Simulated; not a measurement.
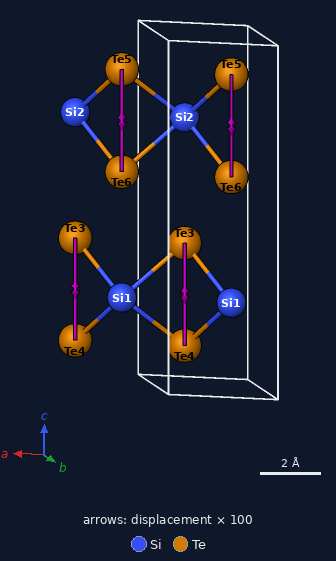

A relaxation of crystalline SiTe2 (built on the 2H (MoS2) bulk type). The starting structure is drawn; purple arrows show the displacements (the part carried along by the change of the cell is left out), magnified 100 times.

The picture is a ball-and-stick view of the cell of the calculation, repeated 2 × 1 × 1 with one cell outlined, seen from a free direction.

Level of theory: DFT, r2SCAN+rVV10, plane waves, PAW.

Input file:
```yaml
crystal:
  lattice:
    - [3.8017313425, 0.0, 0.0]
    - [-1.9008656713, 3.292395921, 0.0]
    - [0.0, 0.0, 12.1026183]
  atoms:
    - { symbol: Si, position: [0.3333333333, 0.6666666667, 0.25] }
    - { symbol: Si, position: [0.6666666667, 0.3333333333, 0.75] }
    - { symbol: Te, position: [0.6666666667, 0.3333333333, 0.3947482511] }
    - { symbol: Te, position: [0.6666666667, 0.3333333333, 0.1052517489] }
    - { symbol: Te, position: [0.3333333333, 0.6666666667, 0.8947482511] }
    - { symbol: Te, position: [0.3333333333, 0.6666666667, 0.6052517489] }
kpoints:
  mp_grid: { grid: [12, 12, 2] }
hamiltonian:
  xc: r2scan
  dispersion: rvv10
scf:
  occupations: { method: fermi_dirac, width: 0.03 }
relax:
  f_tol: 0.01
  cell: {}
  max_steps: 120
```

Command:
```bash
dft run input.yaml --threads 2 --pin off --max-ram 2211MiB --backend cpu --events-out ev --progress --plain --runs-dir out
```

Which element moves most?

Answer. Tellurium: up to 0.021 Å, against 0.000 Å for silicon.

What happened in the run?

Answer. The energy falls by 5.6 meV per atom in 2 accepted moves (4 points after the start). The largest force component goes from 0.1 to 0.0031 eV/Å. Pressure: 1.84 GPa at the start and 0.00 GPa at the end. The line search rejected the trial step at point 1 of the run, counted from 0. At 1 point the geometry stayed and the basis and grid were re-selected for the new cell (energy shift of 0.1 meV per atom at most each time). The largest moves relative to the cell, 0.021 Å, are those of Te3, Te4, Te5 and Te6. Te5 goes along −c. Si stays in place. Cell: a = b 3.802 → 3.847 Å (+1.2 %), c 12.103 → 12.223 Å (+1.0 %). Volume +3.4 %. Some distances before and after: Si1–Te3 2.808 → 2.827 Å. The space group stays P6_3/mmc (No. 194). Cost: 3.2 min on 2 threads of Intel(R) Xeon(R) Processor @ 2.50GHz (Skylake/Cascade Lake), on a shared host, peak memory 1.1 GiB.
